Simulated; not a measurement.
Single-point calculation of C₁₂₈ (part 1 of 2)

System: C₁₂₈ (128 atoms in the cell).
Method: DFT, HSE06, PAW, plane waves (unnamed code).

The structure was built on a prototype by a generator.

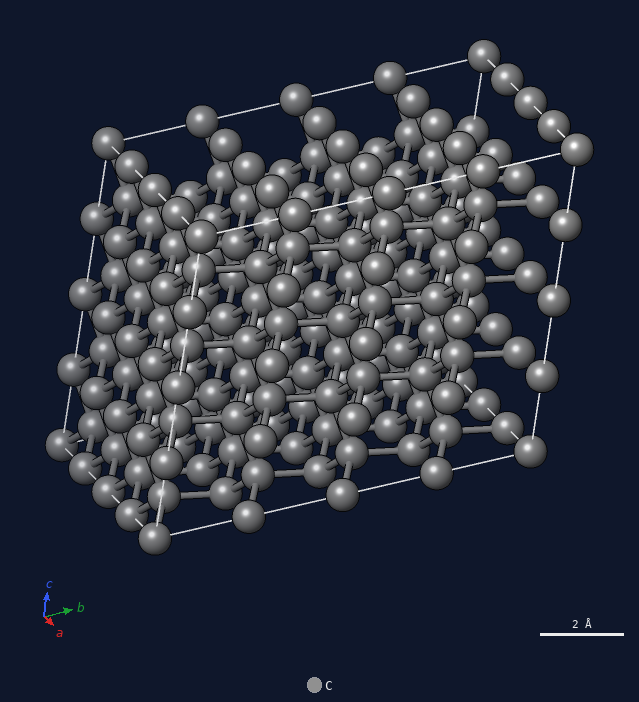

**Figure 1.** The input geometry (ball-and-stick view of the cell of the calculation, seen slightly off an axis). Near neighbours in the crystal (not all of them lie inside the picture): C has 4 C at 1.54 Å.

Results in brief

```csv
quantity,value
outcome,converged
space group (tolerance 0.01 Å),Fd-3m (227)
electrons treated,512
free energy,−32104.6947 eV
Fermi energy,15.778 eV
largest force (length of the vector),0.125 eV/Å
hardware,"7 CPU threads, shared host"
wall time,3.8 min (CPU time 25 min)
peak memory,5.4 GiB
```

The k-point mesh may be coarse for a cell of this size, so the results may not be converged.

Input
```yaml
crystal:
  lattice:
    - [0.000000, 7.107488, 7.107488]
    - [7.107488, 0.000000, 7.107488]
    - [7.107488, 7.107488, 0.000000]
  atoms:
    - { symbol: C, position: [0.999940, 0.999940, 0.999940] }
    - { symbol: C, position: [0.499940, 0.999940, 0.999940] }
    - { symbol: C, position: [0.999940, 0.499940, 0.999940] }
    - { symbol: C, position: [0.999940, 0.999940, 0.499940] }
    - { symbol: C, position: [0.249940, 0.249940, 0.249940] }
    - { symbol: C, position: [0.499940, 0.499940, 0.999940] }
    - { symbol: C, position: [0.499940, 0.999940, 0.499940] }
    - { symbol: C, position: [0.749940, 0.249940, 0.249940] }
    - { symbol: C, position: [0.999940, 0.499940, 0.499940] }
    - { symbol: C, position: [0.249940, 0.749940, 0.249940] }
    - { symbol: C, position: [0.249940, 0.249940, 0.749940] }
    - { symbol: C, position: [0.499940, 0.499940, 0.499940] }
    - { symbol: C, position: [0.749940, 0.749940, 0.249940] }
    - { symbol: C, position: [0.749940, 0.249940, 0.749940] }
    - { symbol: C, position: [0.249940, 0.749940, 0.749940] }
    - { symbol: C, position: [0.749940, 0.749940, 0.749940] }
    - { symbol: C, position: [0.062560, 0.062560, 0.062560] }
    - { symbol: C, position: [0.562560, 0.062560, 0.062560] }
    - { symbol: C, position: [0.062560, 0.562560, 0.062560] }
    - { symbol: C, position: [0.062560, 0.062560, 0.562560] }
    - { symbol: C, position: [0.312560, 0.312560, 0.312560] }
    - { symbol: C, position: [0.562560, 0.562560, 0.062560] }
    - { symbol: C, position: [0.562560, 0.062560, 0.562560] }
    - { symbol: C, position: [0.812560, 0.312560, 0.312560] }
    - { symbol: C, position: [0.062560, 0.562560, 0.562560] }
    - { symbol: C, position: [0.312560, 0.812560, 0.312560] }
    - { symbol: C, position: [0.312560, 0.312560, 0.812560] }
    - { symbol: C, position: [0.562560, 0.562560, 0.562560] }
    - { symbol: C, position: [0.812560, 0.812560, 0.312560] }
    - { symbol: C, position: [0.812560, 0.312560, 0.812560] }
    - { symbol: C, position: [0.312560, 0.812560, 0.812560] }
    - { symbol: C, position: [0.812560, 0.812560, 0.812560] }
    - { symbol: C, position: [0.999940, 0.999940, 0.249940] }
    - { symbol: C, position: [0.249940, 0.249940, 0.999940] }
    - { symbol: C, position: [0.499940, 0.999940, 0.249940] }
    - { symbol: C, position: [0.749940, 0.249940, 0.999940] }
    - { symbol: C, position: [0.999940, 0.499940, 0.249940] }
    - { symbol: C, position: [0.249940, 0.749940, 0.999940] }
    - { symbol: C, position: [0.999940, 0.999940, 0.749940] }
    - { symbol: C, position: [0.249940, 0.249940, 0.499940] }
    - { symbol: C, position: [0.499940, 0.499940, 0.249940] }
    - { symbol: C, position: [0.749940, 0.749940, 0.999940] }
    - { symbol: C, position: [0.499940, 0.999940, 0.749940] }
    - { symbol: C, position: [0.749940, 0.249940, 0.499940] }
    - { symbol: C, position: [0.999940, 0.499940, 0.749940] }
    - { symbol: C, position: [0.249940, 0.749940, 0.499940] }
    - { symbol: C, position: [0.499940, 0.499940, 0.749940] }
    - { symbol: C, position: [0.749940, 0.749940, 0.499940] }
    - { symbol: C, position: [0.062560, 0.062560, 0.312560] }
    - { symbol: C, position: [0.312560, 0.312560, 0.062560] }
    - { symbol: C, position: [0.562560, 0.062560, 0.312560] }
    - { symbol: C, position: [0.812560, 0.312560, 0.062560] }
    - { symbol: C, position: [0.062560, 0.562560, 0.312560] }
    - { symbol: C, position: [0.312560, 0.812560, 0.062560] }
    - { symbol: C, position: [0.062560, 0.062560, 0.812560] }
    - { symbol: C, position: [0.312560, 0.312560, 0.562560] }
    - { symbol: C, position: [0.562560, 0.562560, 0.312560] }
    - { symbol: C, position: [0.812560, 0.812560, 0.062560] }
    - { symbol: C, position: [0.562560, 0.062560, 0.812560] }
    - { symbol: C, position: [0.812560, 0.312560, 0.562560] }
    - { symbol: C, position: [0.062560, 0.562560, 0.812560] }
    - { symbol: C, position: [0.312560, 0.812560, 0.562560] }
    - { symbol: C, position: [0.562560, 0.562560, 0.812560] }
    - { symbol: C, position: [0.812560, 0.812560, 0.562560] }
    - { symbol: C, position: [0.999940, 0.249940, 0.999940] }
    - { symbol: C, position: [0.249940, 0.999940, 0.249940] }
    - { symbol: C, position: [0.499940, 0.249940, 0.999940] }
    - { symbol: C, position: [0.749940, 0.999940, 0.249940] }
    - { symbol: C, position: [0.999940, 0.749940, 0.999940] }
    - { symbol: C, position: [0.999940, 0.249940, 0.499940] }
    - { symbol: C, position: [0.249940, 0.499940, 0.249940] }
    - { symbol: C, position: [0.499940, 0.749940, 0.999940] }
    - { symbol: C, position: [0.249940, 0.999940, 0.749940] }
    - { symbol: C, position: [0.499940, 0.249940, 0.499940] }
    - { symbol: C, position: [0.749940, 0.499940, 0.249940] }
    - { symbol: C, position: [0.749940, 0.999940, 0.749940] }
    - { symbol: C, position: [0.999940, 0.749940, 0.499940] }
    - { symbol: C, position: [0.249940, 0.499940, 0.749940] }
    - { symbol: C, position: [0.499940, 0.749940, 0.499940] }
    - { symbol: C, position: [0.749940, 0.499940, 0.749940] }
    - { symbol: C, position: [0.062560, 0.312560, 0.062560] }
    - { symbol: C, position: [0.312560, 0.062560, 0.312560] }
    - { symbol: C, position: [0.562560, 0.312560, 0.062560] }
    - { symbol: C, position: [0.812560, 0.062560, 0.312560] }
    - { symbol: C, position: [0.062560, 0.812560, 0.062560] }
    - { symbol: C, position: [0.062560, 0.312560, 0.562560] }
    - { symbol: C, position: [0.312560, 0.562560, 0.312560] }
    - { symbol: C, position: [0.562560, 0.812560, 0.062560] }
    - { symbol: C, position: [0.312560, 0.062560, 0.812560] }
    - { symbol: C, position: [0.562560, 0.312560, 0.562560] }
    - { symbol: C, position: [0.812560, 0.562560, 0.312560] }
    - { symbol: C, position: [0.812560, 0.062560, 0.812560] }
    - { symbol: C, position: [0.062560, 0.812560, 0.562560] }
    - { symbol: C, position: [0.312560, 0.562560, 0.812560] }
    - { symbol: C, position: [0.562560, 0.812560, 0.562560] }
    - { symbol: C, position: [0.812560, 0.562560, 0.812560] }
    - { symbol: C, position: [0.249940, 0.999940, 0.999940] }
    - { symbol: C, position: [0.749940, 0.999940, 0.999940] }
    - { symbol: C, position: [0.999940, 0.249940, 0.249940] }
    - { symbol: C, position: [0.249940, 0.499940, 0.999940] }
    - { symbol: C, position: [0.249940, 0.999940, 0.499940] }
    - { symbol: C, position: [0.499940, 0.249940, 0.249940] }
    - { symbol: C, position: [0.749940, 0.499940, 0.999940] }
    - { symbol: C, position: [0.749940, 0.999940, 0.499940] }
    - { symbol: C, position: [0.999940, 0.749940, 0.249940] }
    - { symbol: C, position: [0.999940, 0.249940, 0.749940] }
    - { symbol: C, position: [0.249940, 0.499940, 0.499940] }
    - { symbol: C, position: [0.499940, 0.749940, 0.249940] }
    - { symbol: C, position: [0.499940, 0.249940, 0.749940] }
    - { symbol: C, position: [0.749940, 0.499940, 0.499940] }
    - { symbol: C, position: [0.999940, 0.749940, 0.749940] }
    - { symbol: C, position: [0.499940, 0.749940, 0.749940] }
    - { symbol: C, position: [0.312560, 0.062560, 0.062560] }
    - { symbol: C, position: [0.812560, 0.062560, 0.062560] }
    - { symbol: C, position: [0.062560, 0.312560, 0.312560] }
    - { symbol: C, position: [0.312560, 0.562560, 0.062560] }
    - { symbol: C, position: [0.312560, 0.062560, 0.562560] }
    - { symbol: C, position: [0.562560, 0.312560, 0.312560] }
    - { symbol: C, position: [0.812560, 0.562560, 0.062560] }
    - { symbol: C, position: [0.812560, 0.062560, 0.562560] }
    - { symbol: C, position: [0.062560, 0.812560, 0.312560] }
    - { symbol: C, position: [0.062560, 0.312560, 0.812560] }
    - { symbol: C, position: [0.312560, 0.562560, 0.562560] }
    - { symbol: C, position: [0.562560, 0.812560, 0.312560] }
    - { symbol: C, position: [0.562560, 0.312560, 0.812560] }
    - { symbol: C, position: [0.812560, 0.562560, 0.562560] }
    - { symbol: C, position: [0.062560, 0.812560, 0.812560] }
    - { symbol: C, position: [0.562560, 0.812560, 0.812560] }
kpoints:
  mp_grid: { grid: [1, 1, 1] }
hamiltonian:
  xc: hse06
scf:
  occupations: { method: fermi_dirac, width: 0.01 }
output:
  forces: true
  eigenvalues: true
  populations: true
  eigenstates: { kpoints: [[0, 0, 0]], e_range: [-6.0, 6.0], localisation: true }
```

The program's output
```
Pseudopotentials: kind: paw
Functional definition: HSE06
  parameter a = 0.25
  parameter omega = 0.11/bohr
  exchange = pbe_x - a*pbe_x_sr(omega) + a*exact_x_sr(omega)
  correlation = pbe_c
Crystal: 128 atoms, lattice volume = 718.089 Å³
Basis set: ecut = 420 eV, 14163 PW (Γ), exchange–correlation on 144×144×144 points (8 copies of the dense FFT grid, shifted against one another)
Bands: 384, of which v1, the nominal top of the filled ones, is band 256 counted from 1 (255 counted from 0)
Symmetry: 768 space group operations
Space group: R-3m (ITA 166), of the structure as read, at distance tolerance 9.0e-5 Å
k-points: 1
Non-local potential: C, projectors of the file, l = 0: 2, l = 1: 2, l = 2: 1
PAW form: soft (Blöchl's): semilocal exchange-correlation on the pseudo side does not see the compensation charge
PAW frozen core: C, regenerated for the run's functional, and the local potential with it (the file was generated under x = pbe(κ = 0.804, μ = 0.2195149727645171), c = pbe(β = 0.06672455060314922))
PAW one-centre angular grid: C, 110 points (default); XC on 64 Gauss nodes
Initial density: superposition of atomic densities (neutral atoms: chi_scale 0, normalization atom), corrected by the library's trained network
Initial wavefunctions: pseudopotential atomic-orbital guess
Functional: x = pbe(κ = 0.804, μ = 0.2195149727645171), c = pbe(β = 0.06672455060314922), warm-up for x = pbe(κ = 0.804, μ = 0.2195149727645171) + 0.25 (exact − pbe) at short range (hse, ω = 0.20786987370883472 Å⁻¹), c = pbe(β = 0.06672455060314922); HSE06 as pw.x's `hse` composes it (authors' and Libxc's form: `xc: wpbeh`)
SCF iter   1: F=—  HF=-32094.682267 eV  |F-HF|=—  |Δ(HF+E_count)|=         —  Δρ=3.36e-3  dr2=5.75e-2  ethr=1.77e-3  ⟨swp⟩=20.0  Hψ=1909  notcnv=0
preconditioner: auto → none  [insulator: Δε(μ)=4.427 eV  Ē_g=17.264 eV  σ=0.010 eV  W_gap=1.00  n_scr=180 (ndim 8)  ℏωp=31.4 eV  f_vac=0.000  D(μ)=0.00/eV (n_scr^D=0)]
SCF iter   2: F=—  HF=-32094.670056 eV  |F-HF|=—  |Δ(HF+E_count)|=   1.22e-2  Δρ=1.32e-3  dr2=8.40e-3  ethr=1.12e-5  ⟨swp⟩=6.0  Hψ=1035  notcnv=0  defer=29
iter 3 solved again at ethr=3.11e-9 eV; its pass at ethr=1.64e-6 eV (dr2=1.59e-5 eV) is discarded
SCF iter   3: F=-32094.669528 eV  HF=-32094.669468 eV  |F-HF|=6.02e-5  |Δ(HF+E_count)|=   5.89e-4  Δρ=1.15e-4  dr2=1.62e-5  ethr=3.11e-9  ⟨swp⟩=6.0  Hψ=2027  notcnv=0  defer=18
SCF 1 stopped early in 3 iterations: F = -32094.669528 eV  dr2 = 1.62e-5
  greatest PAW one-centre occupation: 0.641 electrons in one spin orbital (limit 2), on the C atom at site 111 (counted from 0), in its partial waves of l = 0
Initial density: handed on by an earlier stage of this run
Initial wavefunctions: those handed on with the density
Functional: x = pbe(κ = 0.804, μ = 0.2195149727645171) + 0.25 (exact − pbe) at short range (hse, ω = 0.20786987370883472 Å⁻¹), c = pbe(β = 0.06672455060314922); HSE06 as pw.x's `hse` composes it (authors' and Libxc's form: `xc: wpbeh`)
Exchange kernel: α = 0.2500, screened, ω = 0.2079 Å⁻¹, Wigner–Seitz truncation, v(0) = 860.9570 eV·Å³, q-mesh 1×1×1, nearest image of the exchange supercell L = 10.05 Å, pair-density grid 48×48×48, without the augmentation charges, whose exchange is taken in its separable form (sized by the pseudopotential files, 60×60×60 at the most), smooth part of the exchange summed in real space on grids 48×4
Frozen-core exchange: fock
SCF iter   1: F=—  HF=-32104.714866 eV  |F-HF|=—  |Δ(HF+E_count)|=         —  Δρ=1.03e-2  dr2=3.21e-1  ethr=3.17e-8  ⟨swp⟩=14.0  Hψ=2427  notcnv=0
preconditioner: auto → none  [insulator: Δε(μ)=5.624 eV  Ē_g=19.551 eV  σ=0.010 eV  W_gap=1.00  n_scr=180 (ndim 8)  ℏωp=31.4 eV  f_vac=0.000  D(μ)=0.00/eV (n_scr^D=0)]
SCF iter   2: F=—  HF=-32104.587949 eV  |F-HF|=—  |Δ(HF+E_count)|=   1.27e-1  Δρ=4.34e-3  dr2=5.16e-2  ethr=3.17e-8  ⟨swp⟩=5.0  Hψ=1420  notcnv=0
SCF iter   3: F=—  HF=-32104.694121 eV  |F-HF|=—  |Δ(HF+E_count)|=   1.06e-1  Δρ=9.81e-4  dr2=2.04e-3  ethr=3.17e-8  ⟨swp⟩=5.0  Hψ=1449  notcnv=0
SCF iter   4: F=—  HF=-32104.693388 eV  |F-HF|=—  |Δ(HF+E_count)|=   7.33e-4  Δρ=1.72e-4  dr2=1.68e-4  ethr=3.17e-8  ⟨swp⟩=3.0  Hψ=913  notcnv=0
SCF iter   5: F=-32104.694625 eV  HF=-32104.694643 eV  |F-HF|=1.82e-5  |Δ(HF+E_count)|=   1.25e-3  Δρ=8.62e-5  dr2=3.28e-5  ethr=1.27e-8  ⟨swp⟩=5.0  Hψ=999  notcnv=0
SCF 2 stopped early in 5 iterations: F = -32104.694625 eV  dr2 = 3.28e-5
  Residual-converged pass: ⟨swp⟩=3.0  Hψ=875  notcnv=0  max |occ|·‖R‖ = 6.0e-6 eV (tolerance 6.7e-6 eV)  dr2=3.27e-5  dr2_onsite=2.26e-7  max |Δocc| = 0.0e0
  greatest PAW one-centre occupation: 0.645 electrons in one spin orbital (limit 2), on the C atom at site 127 (counted from 0), in its partial waves of l = 0
hybrid outer 1: dexx = +1.410e-1 eV, tail = 8.53e-5 eV
SCF iter   1: F=—  HF=-32104.694740 eV  |F-HF|=—  |Δ(HF+E_count)|=         —  Δρ=6.42e-6  dr2=9.04e-8  ethr=8.33e-8  ⟨swp⟩=11.0  Hψ=1013  notcnv=0
preconditioner: auto → none  [insulator: Δε(μ)=5.679 eV  Ē_g=19.568 eV  σ=0.010 eV  W_gap=1.00  n_scr=180 (ndim 8)  ℏωp=31.4 eV  f_vac=0.000  D(μ)=0.00/eV (n_scr^D=0)]
SCF iter   2: F=-32104.694741 eV  HF=-32104.694741 eV  |F-HF|=4.37e-9  |Δ(HF+E_count)|=   7.90e-7  Δρ=3.23e-6  dr2=1.41e-8  ethr=9.35e-12  ⟨swp⟩=6.0  Hψ=1279  notcnv=0  defer=10
SCF 3 converged in 2 iterations: F = -32104.694741 eV  dr2 = 1.41e-8
  Residual-converged pass: ⟨swp⟩=2.0  Hψ=472  notcnv=0  max |occ|·‖R‖ = 3.5e-6 eV (tolerance 3.6e-6 eV)  dr2=1.41e-8  dr2_onsite=1.68e-9  max |Δocc| = 0.0e0
```

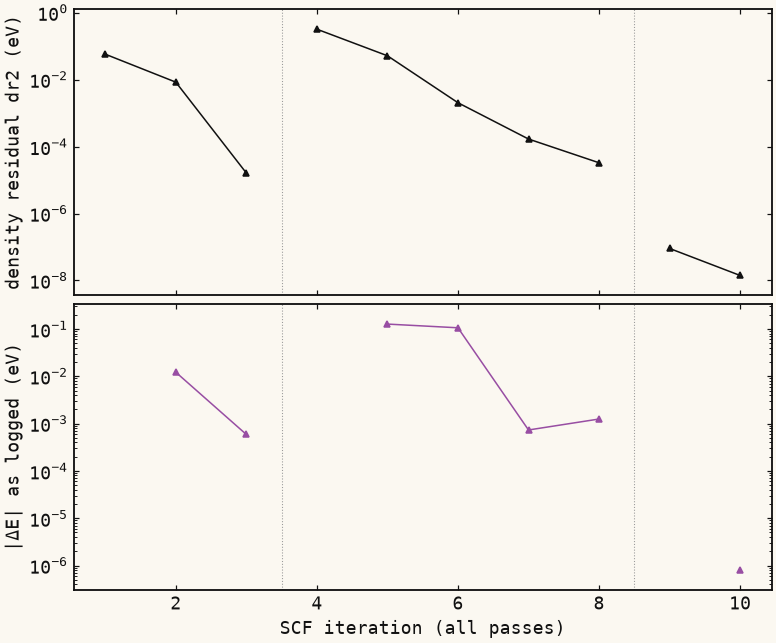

**Figure 2.** Convergence of the self-consistent field: density residual dr2 and size of the energy change against the SCF iteration. The run starts with a semilocal functional; after that each stretch between dotted lines is one SCF of the hybrid functional between two exact rebuilds of the exchange operator by the outer loop. Early passes are stopped at a loose threshold. The passes take 3, 5 and 2 iterations.

```
hybrid outer 2: dexx = +5.429e-7 eV, tail = 3.20e-8 eV, Δε = 9.71e-4 eV (about 3.68e-5 eV left of the loop's levels), ΔF = 5.07e-6 eV/Å (tail 5.67e-5)
NSCF: frozen V_eff on 1 k-points
hybrid SCF converged: 2 outer / 7 inner (+3 warm-up), last move |dexx| = 5.43e-7 eV, tail = 3.20e-8 eV
Stability not checked: this state was not tested for a lower state beside it, because the functional holds exact exchange (a hybrid, or Hartree-Fock), whose exchange loop this test does not read (fock_operator; see scf.lower_state_search)
Free energy (F): -32104.694741 eV
Harris-Foulkes:  -32104.694741 eV  (|F-HF|=4.37e-9)
Internal energy: -32104.694741 eV  (E = F + TS)
E sigma→0 (E₀):  -32104.694741 eV
Fermi energy:    15.778317 eV
--- Per-component energies (eV) ---
  E_band       = 1544.643091
  E_kinetic    = 11865.109475
  E_local      = -7706.209725  (includes V_loc(G=0)·N_el)
  E_nonlocal   = 3346.228645
  E_hartree    = 1697.455686
  E_xc         = -5058.955924
  E_vxc        = -6216.596074  (∫ρ·V_xc dr)
  E_exx        = -1176.475762  (= α·E_x^exact, valence–valence)
  E_paw        = -12718.701454  (= ΣΔE_a)
  E_vpaw       = -785.853317  (= ΣTr[D̂ρ^β])
  E_aug_tail   = 0.001030  (compensation charges beyond the density's cutoff)
  E_ewald      = -22350.942777
  E_core_change = -2.203936  (= ΣΔE_core)
  E_smearing   = -0.000000  (= −TS)
  E_closure    = 0.000000  (closes the sum)
  Σ components = -32104.694741   (vs F -32104.694741, Δ=-3.64e-12)
```
